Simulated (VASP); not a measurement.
Al2GaN3: geometry relaxation (part 5 of 5)

Al2GaN3 (Cmmm, 6 atoms in the cell); Kohn-Sham DFT of a periodic cell, PBE, VASP PAW PBE potentials, recommended, no spin polarisation (VASP 6.6.1); cutoff 520 eV, 3×3×3 k-mesh, Gaussian smearing of 0.15 eV. The structure was made by a generator; it need not be a known phase. The run did not end well.

Geometry of the input (Å; fractional positions):
```
2.8511  -3.7759  0.0000
2.8511  3.7759  0.0000
0.0000  0.0000  4.5762
Al 0.1963  0.8037  0.0000
Al 0.8037  0.1963  0.0000
Ga 0.5000  0.5000  0.5000
N  0.8255  0.8255  0.5000
N  0.1745  0.1745  0.5000
N  0.0000  0.0000  0.0000
```

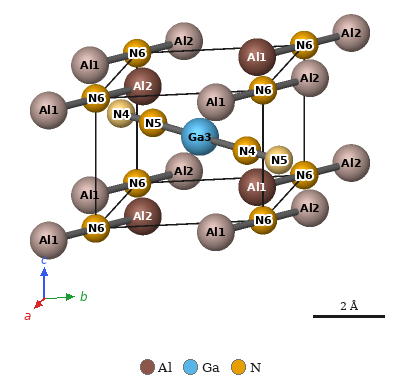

Figure 1. The geometry at step 12 of the log (ball-and-stick view of the cell of the calculation, seen slightly off an axis; neighbours outside the cell are drawn fainter; atoms are numbered from 1 in the order of the input).

### Parts of OUTCAR, continued
```
 k-point     6 :       0.3333    0.0000    0.3333
  band No.  band energies     occupation
      1     -19.3396      2.00000
      2     -10.5695      2.00000
      3     -10.2231      2.00000
      4     -10.1305      2.00000
      5     -10.0947      2.00000
      6     -10.0803      2.00000
      7     -10.0425      2.00000
      8      -6.2237      2.00000
      9      -3.6809      2.00000
     10      -3.2053      2.00000
     11      -1.7449      2.00000
     12      -1.1008      2.00000
     13       0.0694      2.00000
     14       0.9801      2.00000
     15       1.4237      2.00000
     16       3.1129      2.00000
     17       4.2887      1.99926
     18       4.7444      0.35629
     19       5.2652      0.00000
     20       6.4130      0.00000
     21       7.6689      0.00000

 k-point     7 :       0.3333    0.3333    0.3333
  band No.  band energies     occupation
      1     -19.3377      2.00000
      2     -10.5470      2.00000
      3     -10.2232      2.00000
      4     -10.1294      2.00000
      5     -10.0932      2.00000
      6     -10.0826      2.00000
      7     -10.0418      2.00000
      8      -6.2455      2.00000
      9      -3.8149      2.00000
     10      -3.0626      2.00000
     11      -1.7367      2.00000
     12      -1.1978      2.00000
     13      -0.4296      2.00000
     14       0.7842      2.00000
     15       2.2013      2.00000
     16       3.3077      2.00000
     17       4.4917      1.85569
     18       4.5882      1.41736
     19       4.9931      0.00108
     20       6.0582      0.00000
     21       7.6089      0.00000

 k-point     8 :      -0.3333    0.3333    0.3333
  band No.  band energies     occupation
      1     -19.3393      2.00000
      2     -10.5339      2.00000
      3     -10.1940      2.00000
      4     -10.1494      2.00000
      5     -10.0921      2.00000
      6     -10.0816      2.00000
      7     -10.0409      2.00000
      8      -6.1461      2.00000
      9      -3.9954      2.00000
     10      -3.3518      2.00000
     11      -1.9058      2.00000
     12      -1.2765      2.00000
     13       0.7492      2.00000
     14       0.8542      2.00000
     15       1.9280      2.00000
     16       3.0212      2.00000
     17       4.3587      1.99334
     18       4.6337      1.09624
     19       5.0848      0.00004
     20       5.9458      0.00000
     21       7.5730      0.00000

------------------------ aborting loop because EDIFF is reached ----------------------------------------

  FORCE on cell =-STRESS in cart. coord.  units (eV):
  Direction    XX          YY          ZZ          XY          YZ          ZX
  --------------------------------------------------------------------------------------
  -------------------------------------------------------------------------------------
  Total        2.9378624     -2.5770908     11.8939537      0.0000000      0.0000000      0.0000000
  in kB       50.2830343    -44.1082407    203.5711653      0.0000000      0.0000000      0.0000000
  external PRESSURE =      69.9153196 kB  Pullay stress =       0.0000000 kB

 VOLUME and BASIS-vectors are now :
 -----------------------------------------------------------------------------
  energy-cutoff  :      520.00
  volume of cell :       93.61
      direct lattice vectors                 reciprocal lattice vectors
     2.958803255 -4.019057413  0.000000000     0.168987241 -0.124407280  0.000000000
     2.958803255  4.019057413  0.000000000     0.168987241  0.124407280  0.000000000
     0.000000000  0.000000000  3.935956312     0.000000000  0.000000000  0.254067861

 POSITION                                       TOTAL-FORCE (eV/Angst)
 -----------------------------------------------------------------------------------
      2.95880      2.13867      0.00000        -0.000000      0.046460      0.000000
      2.95880     -2.13867      3.93596        -0.000000     -0.046460     -0.000000
      2.95880      0.00000      1.96798        -0.000000     -0.000000     -0.000000
      5.33982      0.00000      1.96798        -1.756626      0.000000      0.000000
      0.57779      0.00000      1.96798         1.756626      0.000000     -0.000000
      2.95880     -4.01906      3.93596         0.000000      0.000000     -0.000000
 -----------------------------------------------------------------------------------
    total drift:                                0.000000      0.000000      0.000000

  FREE ENERGIE OF THE ION-ELECTRON SYSTEM (eV)
  ---------------------------------------------------
  free  energy   TOTEN  =       -29.2188975191 eV

  energy  without entropy=      -29.1681732376  energy(sigma->0) =      -29.19353538
```

### CONTCAR
```
Al2GaN3
   1.00000000000000
     2.9588032553233909   -4.0190574126940852    0.0000000000000000
     2.9588032553233909    4.0190574126940852    0.0000000000000000
     0.0000000000000000    0.0000000000000000    3.9359563121345591
  Al              Ga              N
     2     1     3
Direct
     0.2339344858884847    0.7660655141115151    0.0000000000000000
     0.7660655141115151    0.2339344858884847    1.0000000000000000
     0.5000000000000000    0.5000000000000000    0.5000000000000000
     0.9023607878707034    0.9023607878707034    0.5000000000000000
     0.0976392121292966    0.0976392121292966    0.5000000000000000
     1.0000000000000000    0.0000000000000000    1.0000000000000000

  0.00000000E+00  0.00000000E+00  0.00000000E+00
  0.00000000E+00  0.00000000E+00  0.00000000E+00
  0.00000000E+00  0.00000000E+00  0.00000000E+00
  0.00000000E+00  0.00000000E+00  0.00000000E+00
  0.00000000E+00  0.00000000E+00  0.00000000E+00
  0.00000000E+00  0.00000000E+00  0.00000000E+00
```

### Trajectory as extended XYZ (Å, eV, eV/Å), 24 frames, from step=0 to step=23
```
6
Lattice="2.8511 -3.7759 0.0000 2.8511 3.7759 0.0000 0.0000 0.0000 4.5762" Properties=species:S:1:pos:R:3:forces:R:3 step=0 energy=-23.20475
Al    2.8511    2.2936    0.0000    0.0000 -13.4210   0.0000
Al    2.8511   -2.2936    0.0000    0.0000  13.4210   0.0000
Ga    2.8511    0.0000    2.2881    0.0000   0.0000   0.0000
N     4.7071    0.0000    2.2881    1.4785   0.0000   0.0000
N     0.9951    0.0000    2.2881   -1.4785   0.0000   0.0000
N     0.0000    0.0000    0.0000    0.0000   0.0000   0.0000
6
Lattice="2.7695 -5.0011 0.0000 2.7695 5.0011 0.0000 0.0000 0.0000 4.4620" Properties=species:S:1:pos:R:3:forces:R:3 step=1 energy=-22.75357
Al    2.7695    2.1802    0.0000    0.0000   0.8583   0.0000
Al    2.7695   -2.1802    4.4620    0.0000  -0.8583   0.0000
Ga    2.7695    0.0000    2.2310    0.0000   0.0000   0.0000
N     4.6416    0.0000    2.2310    3.1740   0.0000   0.0000
N     0.8973    0.0000    2.2310   -3.1740   0.0000   0.0000
N     2.7695    5.0011    4.4620    0.0000   0.0000   0.0000
6
Lattice="2.7804 -4.8376 0.0000 2.7804 4.8376 0.0000 0.0000 0.0000 4.4772" Properties=species:S:1:pos:R:3:forces:R:3 step=2 energy=-23.26933
Al    2.7804    2.1925    0.0000    0.0000   1.2621   0.0000
Al    2.7804   -2.1925    0.0000    0.0000  -1.2621   0.0000
Ga    2.7804    0.0000    2.2386    0.0000   0.0000   0.0000
N     4.6503    0.0000    2.2386    2.8853   0.0000   0.0000
N     0.9104    0.0000    2.2386   -2.8853   0.0000   0.0000
N     0.0000    0.0000    0.0000    0.0000   0.0000   0.0000
6
Lattice="2.7905 -4.6854 0.0000 2.7905 4.6854 0.0000 0.0000 0.0000 4.4914" Properties=species:S:1:pos:R:3:forces:R:3 step=3 energy=-23.82965
Al    2.7905    2.2014    0.0000    0.0000   1.6811   0.0000
Al    2.7905   -2.2014    0.0000    0.0000  -1.6811   0.0000
Ga    2.7905    0.0000    2.2457    0.0000   0.0000   0.0000
N     4.6584    0.0000    2.2457    2.5996   0.0000   0.0000
N     0.9226    0.0000    2.2457   -2.5996   0.0000   0.0000
N     0.0000    0.0000    0.0000    0.0000   0.0000   0.0000
6
Lattice="2.8208 -4.2307 0.0000 2.8208 4.2307 0.0000 0.0000 0.0000 4.5338" Properties=species:S:1:pos:R:3:forces:R:3 step=4 energy=-25.76316
Al    2.8208    2.2048    0.0000    0.0000   2.2243   0.0000
Al    2.8208   -2.2048    0.0000    0.0000  -2.2243   0.0000
Ga    2.8208    0.0000    2.2669    0.0000   0.0000   0.0000
N     4.6822    0.0000    2.2669    1.8713   0.0000   0.0000
N     0.9594    0.0000    2.2669   -1.8713   0.0000   0.0000
N     0.0000    0.0000    0.0000    0.0000   0.0000   0.0000
6
Lattice="2.8359 -4.0033 0.0000 2.8359 4.0033 0.0000 0.0000 0.0000 4.5550" Properties=species:S:1:pos:R:3:forces:R:3 step=5 energy=-26.35614
Al    2.8359    2.2000    0.0000    0.0000   0.3966   0.0000
Al    2.8359   -2.2000    0.0000    0.0000  -0.3966   0.0000
Ga    2.8359    0.0000    2.2775    0.0000   0.0000   0.0000
N     4.6940    0.0000    2.2775    1.7495   0.0000   0.0000
N     0.9779    0.0000    2.2775   -1.7495   0.0000   0.0000
N     0.0000    0.0000    0.0000    0.0000   0.0000   0.0000
6
Lattice="2.8368 -3.9900 0.0000 2.8368 3.9900 0.0000 0.0000 0.0000 4.5563" Properties=species:S:1:pos:R:3:forces:R:3 step=6 energy=-26.35719
Al    2.8368    2.1997    0.0000    0.0000   0.1777   0.0000
Al    2.8368   -2.1997    0.0000    0.0000  -0.1777   0.0000
Ga    2.8368    0.0000    2.2781    0.0000   0.0000   0.0000
N     4.6947    0.0000    2.2781    1.7501   0.0000   0.0000
N     0.9790    0.0000    2.2781   -1.7501   0.0000   0.0000
N     0.0000    0.0000    0.0000    0.0000   0.0000   0.0000
6
Lattice="2.8365 -3.9953 0.0000 2.8365 3.9953 0.0000 0.0000 0.0000 4.5558" Properties=species:S:1:pos:R:3:forces:R:3 step=7 energy=-26.35759
Al    2.8365    2.1998    0.0000    0.0000   0.2642   0.0000
Al    2.8365   -2.1998    0.0000    0.0000  -0.2642   0.0000
Ga    2.8365    0.0000    2.2779    0.0000   0.0000   0.0000
N     4.6944    0.0000    2.2779    1.7358   0.0000   0.0000
N     0.9785    0.0000    2.2779   -1.7358   0.0000   0.0000
N     0.0000    0.0000    0.0000    0.0000   0.0000   0.0000
6
Lattice="2.7750 -4.0067 0.0000 2.7750 4.0067 0.0000 0.0000 0.0000 4.3547" Properties=species:S:1:pos:R:3:forces:R:3 step=8 energy=-26.96916
Al    2.7750    2.2039    0.0000    0.0000   0.1740   0.0000
Al    2.7750   -2.2039    0.0000    0.0000  -0.1740   0.0000
Ga    2.7750    0.0000    2.1774    0.0000   0.0000   0.0000
N     4.6625    0.0000    2.1774    2.4174   0.0000   0.0000
N     0.8875    0.0000    2.1774   -2.4174   0.0000   0.0000
N     0.0000    0.0000    0.0000    0.0000   0.0000   0.0000
6
Lattice="2.5905 -4.0411 0.0000 2.5905 4.0411 0.0000 0.0000 0.0000 3.7516" Properties=species:S:1:pos:R:3:forces:R:3 step=9 energy=-28.04303
Al    2.5905    2.2161    0.0000    0.0000  -0.9123   0.0000
Al    2.5905   -2.2161    0.0000    0.0000   0.9123   0.0000
Ga    2.5905    0.0000    1.8758    0.0000   0.0000   0.0000
N     4.5525    0.0000    1.8758   -0.7412   0.0000   0.0000
N     0.6285    0.0000    1.8758    0.7412   0.0000   0.0000
N     2.5905    4.0411    0.0000    0.0000   0.0000   0.0000
6
Lattice="2.6853 -4.0234 0.0000 2.6853 4.0234 0.0000 0.0000 0.0000 4.0616" Properties=species:S:1:pos:R:3:forces:R:3 step=10 energy=-27.82764
Al    2.6853    2.2098    0.0000    0.0000  -0.2285   0.0000
Al    2.6853   -2.2098    0.0000    0.0000   0.2285   0.0000
Ga    2.6853    0.0000    2.0308    0.0000   0.0000   0.0000
N     4.6050    0.0000    2.0308    3.4022   0.0000   0.0000
N     0.7656    0.0000    2.0308   -3.4022   0.0000   0.0000
N     0.0000    0.0000    0.0000    0.0000   0.0000   0.0000
6
Lattice="2.6379 -4.0322 0.0000 2.6379 4.0322 0.0000 0.0000 0.0000 3.9066" Properties=species:S:1:pos:R:3:forces:R:3 step=11 energy=-28.16332
Al    2.6379    2.2130    0.0000    0.0000  -0.4861   0.0000
Al    2.6379   -2.2130    0.0000    0.0000   0.4861   0.0000
Ga    2.6379    0.0000    1.9533    0.0000   0.0000   0.0000
N     4.5778    0.0000    1.9533    2.8619   0.0000   0.0000
N     0.6980    0.0000    1.9533   -2.8619   0.0000   0.0000
N     2.6379    4.0322    0.0000    0.0000   0.0000   0.0000
6
Lattice="2.6142 -4.0367 0.0000 2.6142 4.0367 0.0000 0.0000 0.0000 3.8291" Properties=species:S:1:pos:R:3:forces:R:3 step=12 energy=-28.19300
Al    2.6142    2.2145    0.0000    0.0000  -0.6746   0.0000
Al    2.6142   -2.2145    0.0000    0.0000   0.6746   0.0000
Ga    2.6142    0.0000    1.9145    0.0000   0.0000   0.0000
N     4.5639    0.0000    1.9145    1.5961   0.0000   0.0000
N     0.6645    0.0000    1.9145   -1.5961   0.0000   0.0000
N     0.0000    0.0000    0.0000    0.0000   0.0000   0.0000
6
Lattice="2.6399 -4.0548 0.0000 2.6399 4.0548 0.0000 0.0000 0.0000 3.7430" Properties=species:S:1:pos:R:3:forces:R:3 step=13 energy=-28.19958
Al    2.6399    2.2139    0.0000    0.0000  -0.9395   0.0000
Al    2.6399   -2.2139    0.0000    0.0000   0.9395   0.0000
Ga    2.6399    0.0000    1.8715    0.0000   0.0000   0.0000
N     4.6754    0.0000    1.8715   -2.3797   0.0000   0.0000
N     0.6044    0.0000    1.8715    2.3797   0.0000   0.0000
N     5.2799    0.0000    0.0000    0.0000   0.0000   0.0000
6
Lattice="2.6280 -4.0464 0.0000 2.6280 4.0464 0.0000 0.0000 0.0000 3.7830" Properties=species:S:1:pos:R:3:forces:R:3 step=14 energy=-28.27299
Al    2.6280    2.2142    0.0000    0.0000  -0.8069   0.0000
Al    2.6280   -2.2142    0.0000    0.0000   0.8069   0.0000
Ga    2.6280    0.0000    1.8915    0.0000   0.0000   0.0000
N     4.6237    0.0000    1.8915   -0.2009   0.0000   0.0000
N     0.6322    0.0000    1.8915    0.2009   0.0000   0.0000
N     0.0000    0.0000    0.0000    0.0000   0.0000   0.0000
6
Lattice="2.6924 -4.0608 0.0000 2.6924 4.0608 0.0000 0.0000 0.0000 3.8055" Properties=species:S:1:pos:R:3:forces:R:3 step=15 energy=-28.54255
Al    2.6924    2.2104    0.0000    0.0000  -0.6181   0.0000
Al    2.6924   -2.2104    0.0000    0.0000   0.6181   0.0000
Ga    2.6924    0.0000    1.9028    0.0000   0.0000   0.0000
N     4.7459    0.0000    1.9028    0.3806   0.0000   0.0000
N     0.6389    0.0000    1.9028   -0.3806   0.0000   0.0000
N     2.6924   -4.0608    0.0000    0.0000   0.0000   0.0000
6
Lattice="2.8420 -4.0944 0.0000 2.8420 4.0944 0.0000 0.0000 0.0000 3.8578" Properties=species:S:1:pos:R:3:forces:R:3 step=16 energy=-28.83282
Al    2.8420    2.2014    0.0000    0.0000  -0.0949   0.0000
Al    2.8420   -2.2014    0.0000    0.0000   0.0949   0.0000
Ga    2.8420    0.0000    1.9289    0.0000   0.0000   0.0000
N     5.0306    0.0000    1.9289    1.5612   0.0000   0.0000
N     0.6534    0.0000    1.9289   -1.5612   0.0000   0.0000
N     0.0000    0.0000    0.0000    0.0000   0.0000   0.0000
6
Lattice="2.8725 -4.1012 0.0000 2.8725 4.1012 0.0000 0.0000 0.0000 3.8685" Properties=species:S:1:pos:R:3:forces:R:3 step=17 energy=-28.84168
Al    2.8725    2.1995    0.0000    0.0000   0.0065   0.0000
Al    2.8725   -2.1995    3.8685    0.0000  -0.0065   0.0000
Ga    2.8725    0.0000    1.9342    0.0000   0.0000   0.0000
N     5.0887    0.0000    1.9342    1.7621   0.0000   0.0000
N     0.6563    0.0000    1.9342   -1.7621   0.0000   0.0000
N     2.8725   -4.1012    3.8685    0.0000   0.0000   0.0000
6
Lattice="2.9092 -4.0663 0.0000 2.9092 4.0663 0.0000 0.0000 0.0000 3.8972" Properties=species:S:1:pos:R:3:forces:R:3 step=18 energy=-29.02052
Al    2.9092    2.1734    0.0000    0.0000  -0.0189   0.0000
Al    2.9092   -2.1734    0.0000    0.0000   0.0189   0.0000
Ga    2.9092    0.0000    1.9486    0.0000   0.0000   0.0000
N     5.1935    0.0000    1.9486    1.7257   0.0000   0.0000
N     0.6249    0.0000    1.9486   -1.7257   0.0000   0.0000
N     2.9092    4.0663    0.0000    0.0000   0.0000   0.0000
6
Lattice="3.0194 -3.9614 0.0000 3.0194 3.9614 0.0000 0.0000 0.0000 3.9833" Properties=species:S:1:pos:R:3:forces:R:3 step=19 energy=-28.59093
Al    3.0194    2.0955    0.0000    0.0000  -0.0263   0.0000
Al    3.0194   -2.0955    3.9833    0.0000   0.0263   0.0000
Ga    3.0194    0.0000    1.9916    0.0000   0.0000   0.0000
N     5.5126    0.0000    1.9916  -16.7475   0.0000   0.0000
N     0.5262    0.0000    1.9916   16.7475   0.0000   0.0000
N     3.0194   -3.9614    3.9833    0.0000   0.0000   0.0000
6
Lattice="2.9273 -4.0490 0.0000 2.9273 4.0490 0.0000 0.0000 0.0000 3.9113" Properties=species:S:1:pos:R:3:forces:R:3 step=20 energy=-29.12561
Al    2.9273    2.1610    0.0000    0.0000   0.0146   0.0000
Al    2.9273   -2.1610    0.0000    0.0000  -0.0146   0.0000
Ga    2.9273    0.0000    1.9557    0.0000   0.0000   0.0000
N     5.2490    0.0000    1.9557    1.1661   0.0000   0.0000
N     0.6056    0.0000    1.9557   -1.1661   0.0000   0.0000
N     0.0000    0.0000    0.0000    0.0000   0.0000   0.0000
6
Lattice="2.9733 -4.0052 0.0000 2.9733 4.0052 0.0000 0.0000 0.0000 3.9473" Properties=species:S:1:pos:R:3:forces:R:3 step=21 energy=-29.19336
Al    2.9733    2.1283    0.0000    0.0000   0.0477   0.0000
Al    2.9733   -2.1283    3.9473    0.0000  -0.0477   0.0000
Ga    2.9733    0.0000    1.9737    0.0000   0.0000   0.0000
N     5.3815    0.0000    1.9737   -4.1846   0.0000   0.0000
N     0.5651    0.0000    1.9737    4.1846   0.0000   0.0000
N     2.9733   -4.0052    3.9473    0.0000   0.0000   0.0000
6
Lattice="2.9527 -4.0248 0.0000 2.9527 4.0248 0.0000 0.0000 0.0000 3.9312" Properties=species:S:1:pos:R:3:forces:R:3 step=22 energy=-29.21372
Al    2.9527    2.1430    0.0000    0.0000   0.0589   0.0000
Al    2.9527   -2.1430    0.0000    0.0000  -0.0589   0.0000
Ga    2.9527    0.0000    1.9656    0.0000   0.0000   0.0000
N     5.3224    0.0000    1.9656   -0.9445   0.0000   0.0000
N     0.5831    0.0000    1.9656    0.9445   0.0000   0.0000
N     0.0000    0.0000    0.0000    0.0000   0.0000   0.0000
6
Lattice="2.9588 -4.0191 0.0000 2.9588 4.0191 0.0000 0.0000 0.0000 3.9360" Properties=species:S:1:pos:R:3:forces:R:3 step=23 energy=-29.21890
Al    2.9588    2.1387    0.0000    0.0000   0.0465   0.0000
Al    2.9588   -2.1387    3.9360    0.0000  -0.0465   0.0000
Ga    2.9588    0.0000    1.9680    0.0000   0.0000   0.0000
N     5.3398    0.0000    1.9680   -1.7566   0.0000   0.0000
N     0.5778    0.0000    1.9680    1.7566   0.0000   0.0000
N     2.9588   -4.0191    3.9360    0.0000   0.0000   0.0000
```

### What the run reported

```json
{"quantity": "outcome", "value": "not converged"}
{"quantity": "space group (tolerance 0.01 Å)", "value": "Cmmm (65)"}
{"quantity": "electrons treated", "value": "34"}
{"quantity": "free energy", "value": "−29.2189 eV"}
{"quantity": "Fermi energy", "value": "4.647 eV"}
{"quantity": "gap on the k-point mesh", "value": "none (metallic)"}
{"quantity": "pressure", "value": "6.99 GPa"}
{"quantity": "final volume", "value": "93.61 Å³"}
{"quantity": "largest force (length of the vector) at the end", "value": "1.757 eV/Å"}
{"quantity": "final cell", "value": "a = 4.991 Å, b = 4.991 Å, c = 3.936 Å, α = 90.00°, β = 90.00°, γ = 107.28°"}
{"quantity": "hardware", "value": "2 threads of Intel Xeon @ 2.50GHz (Skylake/Cascade Lake), 64 GiB of memory available, shared host"}
{"quantity": "wall time", "value": "2.8 min (CPU time 5.3 min)"}
{"quantity": "peak memory", "value": "0.16 GiB"}
```

### Diagnosis

The run did not converge. Its last values aren't those of a finished run.
